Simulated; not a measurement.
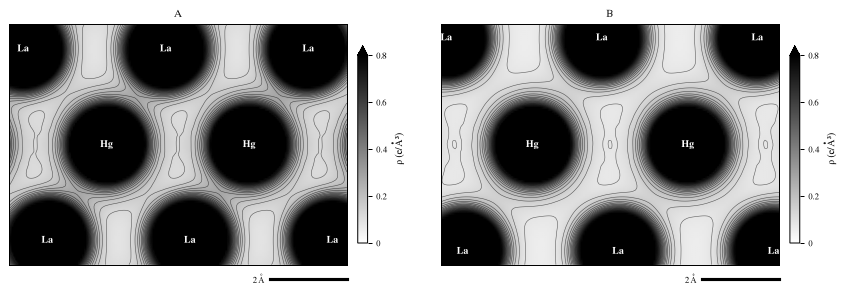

LaHg. The valence pseudo-density of two cells that differ in size and shape, on the (011̄) plane of each (indices in the axes of the calculation cell), at one length scale and on one colour scale; one has 25.6 and the other 33.4 Å³ an atom.

Level of theory: DFT PBE, scalar-relativistic, plane waves, PAW.

In a PAW calculation such maps are meaningful between the atoms, not at the nuclei.

The larger cell:

```yaml
crystal:
  lattice:
    - [4.06164, -0.10766, -0.10766]
    - [-0.10766, 4.06164, -0.10766]
    - [-0.10766, -0.10766, 4.06164]
  atoms:
    - { symbol: La, position: [0.00000, 0.00000, 0.00000] }
    - { symbol: Hg, position: [0.50000, 0.50000, 0.50000] }
```

The smaller cell: a = 3.726 Å, b = 3.726 Å, c = 3.726 Å, α = 94.86°, β = 94.86°, γ = 94.86°.

Which panel shows the smaller cell, and what does the compression change?

Panel A is the smaller cell, by 24 % in volume. From the larger cell to the smaller, La–Hg goes from 3.33 to 2.94 Å, and the density at its midpoint from 0.15 to 0.28 e/Å³; the pressure goes from −3.9 to 13 GPa.

Run times: of two timed runs behind this (PBE single point; inputs of 2 atoms), the shorter took 6.6 s of wall time and the longer 8.4 s, on 2 threads of Arm Neoverse V1. Launch command: `dft run input.yaml --threads 2 --pin off --max-ram 5120MiB --backend cpu --events-out ev --progress --plain --runs-dir out`. The hosts were shared, and the program was a development build.
